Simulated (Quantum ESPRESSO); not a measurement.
# Run report: PtS₂, single-point calculation (part 1 of 2)

PtS₂ (C2/m, 3 atoms in the cell), computed with Kohn-Sham DFT of a periodic cell, PBEsol, DFT+U, PseudoDojo 0.4 SR PBEsol stringent, spin-polarised (Quantum ESPRESSO 7.5).

The structure was built on a prototype by a generator; it need not be a known phase.

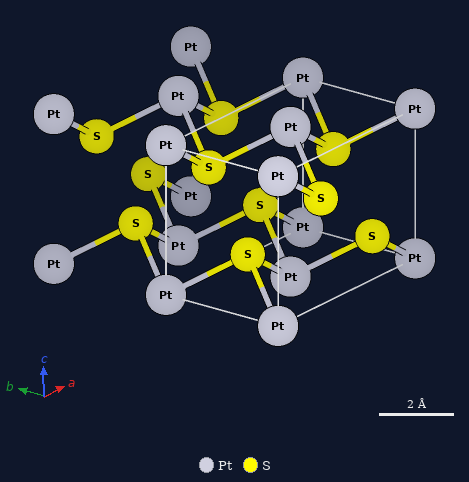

**Figure 1.** The structure (ball-and-stick view of the cell 2 times as large as that of the calculation, set on its symmetry axes, repeated 1 × 2 × 1, seen at an oblique angle).

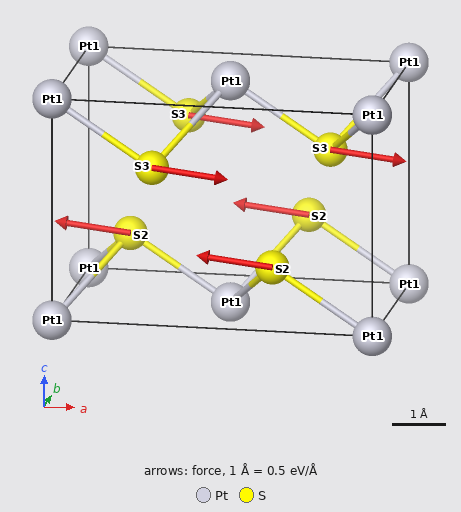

**Figure 2.** Forces on the atoms as red arrows (ball-and-stick view of the cell 2 times as large as that of the calculation, set on its symmetry axes, seen slightly off an axis; atoms are numbered from 1 in the order of the input). The largest act on S2, S3 (0.75 eV/Å). 

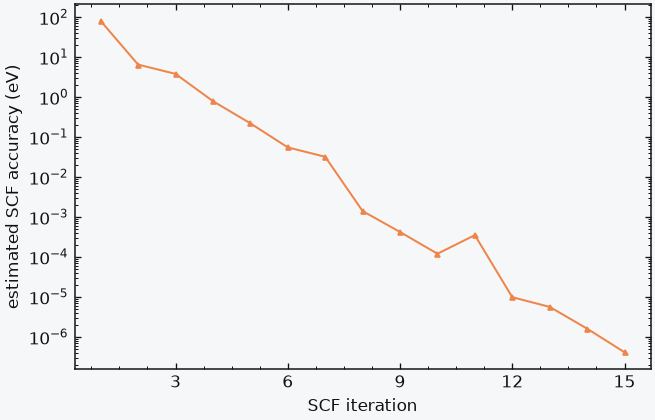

**Figure 3.** Convergence of the self-consistent field: estimated SCF accuracy against the iteration. The field takes 15 iterations in all.

The input and output of the run follow.

Input file:
```
&CONTROL
  calculation = 'scf'
  prefix = 'pwscf'
  outdir = './tmp'
  pseudo_dir = './pseudo'
  tprnfor = .true.
  disk_io = 'nowf'
/
&SYSTEM
  ibrav = 0
  nat = 3
  ntyp = 2
  ecutwfc = 90
  nbnd = 25
  occupations = 'smearing'
  smearing = 'gaussian'
  degauss = 0.00367493
  nspin = 2
  starting_magnetization(1) = 0.2222
  starting_magnetization(2) = 0
  tot_magnetization = 4
  nosym = .true.
/
&ELECTRONS
  conv_thr = 1.2d-07
  electron_maxstep = 120
  mixing_beta = 0.3
  mixing_ndim = 12
  startingpot = 'file'
/
ATOMIC_SPECIES
Pt   195.0840 Pt.upf
S     32.0600 S.upf
CELL_PARAMETERS angstrom
   3.1165126000   -1.9104842100    0.0000000000
   3.1165126000    1.9104842100    0.0000000000
  -0.0030682400    0.0000000000    4.3949362900
ATOMIC_POSITIONS crystal
Pt     0.0000000000    0.0000000000    0.0000000000
S      0.6879000000    0.6879000000    0.2889000000
S      0.3121000000    0.3121000000    0.7111000000
K_POINTS automatic
3 3 3 0 0 0
HUBBARD {atomic}
U Pt-5d 4.0
```

File start.in:
```
&CONTROL
  calculation = 'scf'
  prefix = 'pwscf'
  outdir = './tmp'
  pseudo_dir = './pseudo'
  disk_io = 'nowf'
/
&SYSTEM
  ibrav = 0
  nat = 3
  ntyp = 2
  ecutwfc = 90
  nbnd = 25
  occupations = 'smearing'
  smearing = 'gaussian'
  degauss = 0.00367493
  nspin = 2
  starting_magnetization(1) = 0.2222
  starting_magnetization(2) = 0
  tot_magnetization = 4
  nosym = .true.
/
&ELECTRONS
  conv_thr = 1.2d-07
  electron_maxstep = 1
  mixing_beta = 0.3
  mixing_ndim = 12
  scf_must_converge = .false.
/
ATOMIC_SPECIES
Pt   195.0840 Pt.upf
S     32.0600 S.upf
CELL_PARAMETERS angstrom
   3.1165126000   -1.9104842100    0.0000000000
   3.1165126000    1.9104842100    0.0000000000
  -0.0030682400    0.0000000000    4.3949362900
ATOMIC_POSITIONS crystal
Pt     0.0000000000    0.0000000000    0.0000000000
S      0.6879000000    0.6879000000    0.2889000000
S      0.3121000000    0.3121000000    0.7111000000
K_POINTS automatic
3 3 3 0 0 0
HUBBARD {atomic}
U Pt-5d 4.0
```

Launched with:
```bash
OMP_NUM_THREADS=1 pw.x -in start.in > start.out
cp occup.txt tmp/pwscf.save/occup.txt
OMP_NUM_THREADS=1 pw.x -in pw.in > pw.out
```

What the program printed:
```
This program is part of the open-source Quantum ESPRESSO suite
     for quantum simulation of materials; please cite
         "P. Giannozzi et al., J. Phys.:Condens. Matter 21 395502 (2009);
         "P. Giannozzi et al., J. Phys.:Condens. Matter 29 465901 (2017);
         "P. Giannozzi et al., J. Chem. Phys. 152 154105 (2020);
          URL
     in publications or presentations arising from this work. More details at

     G-vector sticks info
     --------------------
     sticks:   dense  smooth     PW     G-vecs:    dense   smooth      PW
     Sum        1219    1219    345                40761    40761    6167

     Using Slab Decomposition

     bravais-lattice index     =            0
     lattice parameter (alat)  =       6.9079  a.u.
     unit-cell volume          =     353.1763 (a.u.)^3
     number of atoms/cell      =            3
     number of atomic types    =            2
     number of electrons       =        30.00 (up:  17.00, down:  13.00)
     number of Kohn-Sham states=           25
     kinetic-energy cutoff     =      90.0000  Ry
     charge density cutoff     =     360.0000  Ry
     scf convergence threshold =      1.2E-07
     mixing beta               =       0.3000
     number of iterations used =           12  plain     mixing
     Exchange-correlation= PBESOL
                           (   1   4  10   8   0   0   0)
     Hubbard projectors: atomic
     Hubbard parameters of DFT+U (Dudarev formulation) in eV:
     U(Pt-5d) =  4.0000

     Internal variables: lda_plus_u =T, lda_plus_u_kind = 0

     Internal variables: orbital_resolved =F, hub_pot_fix =F, apply_U = F

     celldm(1)=   6.907873  celldm(2)=   0.000000  celldm(3)=   0.000000
     celldm(4)=   0.000000  celldm(5)=   0.000000  celldm(6)=   0.000000

     crystal axes: (cart. coord. in units of alat)
               a(1) = (   0.852557  -0.522634   0.000000 )
               a(2) = (   0.852557   0.522634   0.000000 )
               a(3) = (  -0.000839   0.000000   1.202284 )

     reciprocal axes: (cart. coord. in units 2 pi/alat)
               b(1) = (  0.586471 -0.956692  0.000409 )
               b(2) = (  0.586471  0.956692  0.000409 )
               b(3) = ( -0.000000  0.000000  0.831750 )

     PseudoPot. # 1 for Pt read from file:
     Pt.upf
     Pseudo is Norm-conserving + core correction, Zval = 18.0
     Generated using ONCVPSP code by D. R. Hamann
     Using radial grid of 1358 points,  8 beta functions with:
                l(1) =   0
                l(2) =   0
                l(3) =   1
                l(4) =   1
                l(5) =   2
                l(6) =   2
                l(7) =   3
                l(8) =   3

     PseudoPot. # 2 for S  read from file:
     S.upf
     Pseudo is Norm-conserving + core correction, Zval =  6.0
     Generated using ONCVPSP code by D. R. Hamann
     Using radial grid of 1146 points,  6 beta functions with:
                l(1) =   0
                l(2) =   0
                l(3) =   1
                l(4) =   1
                l(5) =   2
                l(6) =   2

     atomic species   valence    mass     pseudopotential
     Pt               18.00   195.08400     Pt( 1.00)
     S                 6.00    32.06000     S ( 1.00)

     Starting magnetic structure
     atomic species   magnetization
     Pt              0.222
     S               0.000

     No symmetry found

   Cartesian axes

     site n.     atom                  positions (alat units)
         1        Pt     tau(   1) = (   0.0000000   0.0000000   0.0000000  )
         2        S      tau(   2) = (   1.1727053   0.0000000   0.3473399  )
         3        S      tau(   3) = (   0.5315692  -0.0000000   0.8549442  )

     number of k points=    14  Gaussian smearing, width (Ry)=  0.0037
                       cart. coord. in units 2pi/alat
        k(    1) = (   0.0000000   0.0000000   0.0000000), wk =   0.0370370
        k(    2) = (   0.0000000   0.0000000   0.2772501), wk =   0.0740741
        k(    3) = (   0.1954904   0.3188973   0.0001365), wk =   0.0740741
        k(    4) = (   0.1954904   0.3188973   0.2773865), wk =   0.0740741
        k(    5) = (   0.1954904   0.3188973  -0.2771136), wk =   0.0740741
        k(    6) = (   0.1954904  -0.3188973   0.0001365), wk =   0.0740741
        k(    7) = (   0.1954904  -0.3188973   0.2773865), wk =   0.0740741
        k(    8) = (   0.1954904  -0.3188973  -0.2771136), wk =   0.0740741
        k(    9) = (   0.3909807  -0.0000000   0.0002730), wk =   0.0740741
        k(   10) = (   0.3909807  -0.0000000   0.2775230), wk =   0.0740741
        k(   11) = (   0.3909807  -0.0000000  -0.2769771), wk =   0.0740741
        k(   12) = (  -0.0000000  -0.6377945  -0.0000000), wk =   0.0740741
        k(   13) = (  -0.0000000  -0.6377945   0.2772501), wk =   0.0740741
        k(   14) = (  -0.0000000  -0.6377945  -0.2772501), wk =   0.0740741

     Dense  grid:    40761 G-vectors     FFT dimensions: (  45,  45,  54)

     Generating pointlists ...
     new r_m :   0.2622 (alat units)  1.8114 (a.u.) for type    1
     new r_m :   0.2622 (alat units)  1.8114 (a.u.) for type    2

     The initial density is read from file :
     ./tmp/pwscf.save/charge-density

     STARTING HUBBARD OCCUPATIONS:

     =================== HUBBARD OCCUPATIONS ===================
     ------------------------ ATOM    1 ------------------------
     Tr[ns(  1)] (up, down, total) =   5.00000  1.00000  6.00000
     Atomic magnetic moment for atom   1 =   4.00000
     SPIN  1
     eigenvalues:
       1.000  1.000  1.000  1.000  1.000
     eigenvectors (columns):
       1.000  0.000  0.000  0.000  0.000
       0.000  1.000  0.000  0.000  0.000
       0.000  0.000  1.000  0.000  0.000
       0.000  0.000  0.000  1.000  0.000
       0.000  0.000  0.000  0.000  1.000
     occupation matrix ns (before diag.):
       1.000  0.000  0.000  0.000  0.000
       0.000  1.000  0.000  0.000  0.000
       0.000  0.000  1.000  0.000  0.000
       0.000  0.000  0.000  1.000  0.000
       0.000  0.000  0.000  0.000  1.000
     SPIN  2
     eigenvalues:
      -0.000 -0.000  0.000  0.000  1.000
     eigenvectors (columns):
       0.338  0.298  0.643 -0.143  0.602
       0.474  0.067 -0.285  0.807  0.196
       0.577 -0.694 -0.177 -0.373  0.121
       0.571  0.437  0.079 -0.183 -0.665
       0.037  0.483 -0.684 -0.395  0.376
     occupation matrix ns (before diag.):
       0.363  0.118  0.073 -0.401  0.227
       0.118  0.038  0.024 -0.131  0.074
       0.073  0.024  0.015 -0.080  0.045
      -0.401 -0.131 -0.080  0.443 -0.250
       0.227  0.074  0.045 -0.250  0.142

     Number of occupied Hubbard levels =    6.0000

     Atomic wfc used for Hubbard projectors are NOT orthogonalized

     Starting wfcs are   18 randomized atomic wfcs +    7 random wfcs

     Self-consistent Calculation

     iteration #  1     ecut=    90.00 Ry     beta= 0.30
     Davidson diagonalization with overlap
     c_bands:  1 eigenvalues not converged
     c_bands:  1 eigenvalues not converged
     c_bands:  1 eigenvalues not converged
     c_bands:  1 eigenvalues not converged
     c_bands:  1 eigenvalues not converged
     c_bands:  1 eigenvalues not converged
     c_bands:  1 eigenvalues not converged
     c_bands:  1 eigenvalues not converged
     c_bands:  1 eigenvalues not converged
     c_bands:  1 eigenvalues not converged
     c_bands:  1 eigenvalues not converged
     ethr =  1.00E-05,  avg # of iterations = 18.7

     =================== HUBBARD OCCUPATIONS ===================
     ------------------------ ATOM    1 ------------------------
     Tr[ns(  1)] (up, down, total) =   4.95215  4.92755  9.87970
     Atomic magnetic moment for atom   1 =   0.02460
     SPIN  1
     eigenvalues:
       0.988  0.989  0.989  0.993  0.993
     eigenvectors (columns):
       0.922  0.005  0.385  0.000  0.048
      -0.264  0.009  0.713 -0.002 -0.650
      -0.000 -0.893  0.011  0.450 -0.001
       0.285 -0.008 -0.586 -0.003 -0.758
      -0.000 -0.450  0.006 -0.893  0.003
     occupation matrix ns (before diag.):
       0.988  0.000  0.000 -0.000  0.000
       0.000  0.991  0.000  0.002 -0.000
       0.000  0.000  0.990 -0.000 -0.001
      -0.000  0.002 -0.000  0.991 -0.000
       0.000 -0.000 -0.001 -0.000  0.992
     SPIN  2
     eigenvalues:
       0.977  0.984  0.987  0.989  0.991
     eigenvectors (columns):
       0.071 -0.033  0.831 -0.213  0.508
       0.869 -0.018 -0.318 -0.235  0.298
       0.005 -0.923 -0.043  0.349  0.157
       0.488  0.016  0.450  0.380 -0.644
       0.040  0.383 -0.067  0.796  0.463
     occupation matrix ns (before diag.):
       0.988  0.000  0.000 -0.002  0.001
       0.000  0.980 -0.000 -0.005 -0.000
       0.000 -0.000  0.985 -0.000  0.002
      -0.002 -0.005 -0.000  0.987 -0.001
       0.001 -0.000  0.002 -0.001  0.989

     Number of occupied Hubbard levels =    9.8797

     total energy              =    -303.57292059 Ry
     estimated scf accuracy    <       5.91190314 Ry

     total magnetization       =     4.00 Bohr mag/cell
     absolute magnetization    =     4.00 Bohr mag/cell

     iteration #  2     ecut=    90.00 Ry     beta= 0.30
     Davidson diagonalization with overlap
     ethr =  1.00E-02,  avg # of iterations =  2.0

     total energy              =    -304.56601510 Ry
     estimated scf accuracy    <       0.47581086 Ry

     total magnetization       =     4.00 Bohr mag/cell
     absolute magnetization    =     4.00 Bohr mag/cell

     iteration #  3     ecut=    90.00 Ry     beta= 0.30
     Davidson diagonalization with overlap
     ethr =  1.59E-03,  avg # of iterations =  1.0

     total energy              =    -304.72528304 Ry
     estimated scf accuracy    <       0.28179651 Ry

     total magnetization       =     4.00 Bohr mag/cell
     absolute magnetization    =     4.00 Bohr mag/cell

     iteration #  4     ecut=    90.00 Ry     beta= 0.30
     Davidson diagonalization with overlap
     ethr =  9.39E-04,  avg # of iterations =  1.0

     total energy              =    -304.78832121 Ry
     estimated scf accuracy    <       0.05834830 Ry

     total magnetization       =     4.00 Bohr mag/cell
     absolute magnetization    =     4.00 Bohr mag/cell

     iteration #  5     ecut=    90.00 Ry     beta= 0.30
     Davidson diagonalization with overlap
     ethr =  1.94E-04,  avg # of iterations =  1.8

     total energy              =    -304.79781321 Ry
     estimated scf accuracy    <       0.01631847 Ry

     total magnetization       =     4.00 Bohr mag/cell
     absolute magnetization    =     4.00 Bohr mag/cell

     iteration #  6     ecut=    90.00 Ry     beta= 0.30
     Davidson diagonalization with overlap
     ethr =  5.44E-05,  avg # of iterations =  3.9

     total energy              =    -304.79975492 Ry
     estimated scf accuracy    <       0.00406828 Ry

     total magnetization       =     4.00 Bohr mag/cell
     absolute magnetization    =     4.00 Bohr mag/cell

     iteration #  7     ecut=    90.00 Ry     beta= 0.30
     Davidson diagonalization with overlap
     ethr =  1.36E-05,  avg # of iterations =  4.1

     total energy              =    -304.79995256 Ry
     estimated scf accuracy    <       0.00235356 Ry

     total magnetization       =     4.00 Bohr mag/cell
     absolute magnetization    =     4.00 Bohr mag/cell

     iteration #  8     ecut=    90.00 Ry     beta= 0.30
     Davidson diagonalization with overlap
     ethr =  7.85E-06,  avg # of iterations =  1.9

     total energy              =    -304.80045710 Ry
     estimated scf accuracy    <       0.00009952 Ry

     total magnetization       =     4.00 Bohr mag/cell
     absolute magnetization    =     4.00 Bohr mag/cell

     iteration #  9     ecut=    90.00 Ry     beta= 0.30
     Davidson diagonalization with overlap
     ethr =  3.32E-07,  avg # of iterations =  3.4
```

The PBEsol+U single point behind this (3 atoms in its input) took 1.9 min of wall time on one thread of Arm Neoverse V1. The host was shared with other jobs, which can slow a run.
